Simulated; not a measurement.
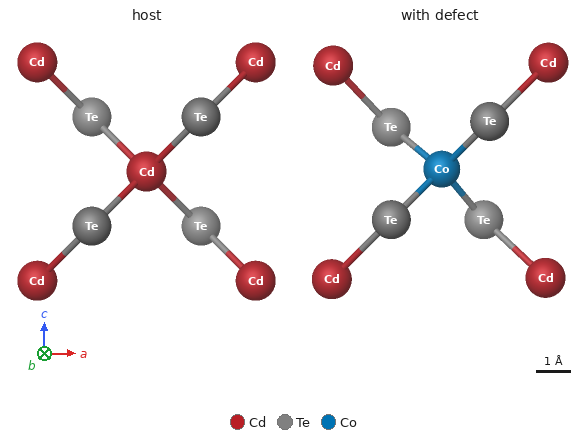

Left: perfect CdTe. Right: the same region with one point defect, after relaxing the atoms in a supercell of 64 sites. The picture is a ball-and-stick view of the atoms within 4.6 Å of one point, in a slice 4.2 Å thick across the line of sight, seen along the b axis.

The calculation used an electronic-structure code, DFT, PBEsol, PAW, plane waves. Settings: plane-wave cutoff 420 eV; k-point mesh 1 × 1 × 1; mesh shifted by (0.25, 0.25, 0.25); no spin polarisation. Fermi-Dirac smearing of 0.01 eV. A uniform background neutralises the charged cell. The axes drawn are those of the host's conventional cell.

**Which defect is it?**

A cadmium atom is replaced by cobalt.

The charge state of the cell is +1.

**What does the relaxation do around it?**

In the host the Cd atom has 4 Te at 2.81 Å; the Co atom ends with 4 Te at 2.46 Å. Of the host's atoms, a tellurium atom moves furthest from its site, by 0.41 Å. The Co atom itself moves about 0.12 Å from where it was put, the exact value depending on how a shift of the host is counted.

Limits of the set-up: an element that often carries a moment was run without spin polarisation; the cell is charged, on a uniform background, and energies carry no finite-size correction.

The PBEsol relaxation behind this (64 atoms in its input) took 10 s on one NVIDIA GB200 GPU, with 8 threads of Arm Neoverse V2. The command was `dft run in.yaml --threads 8 --pin off --max-ram 118750MiB --runs-dir r --events-out ev --progress --plain --backend cuda --devices 0, --max-vram 170GiB`. The machine was shared with other jobs. The program was a development build.
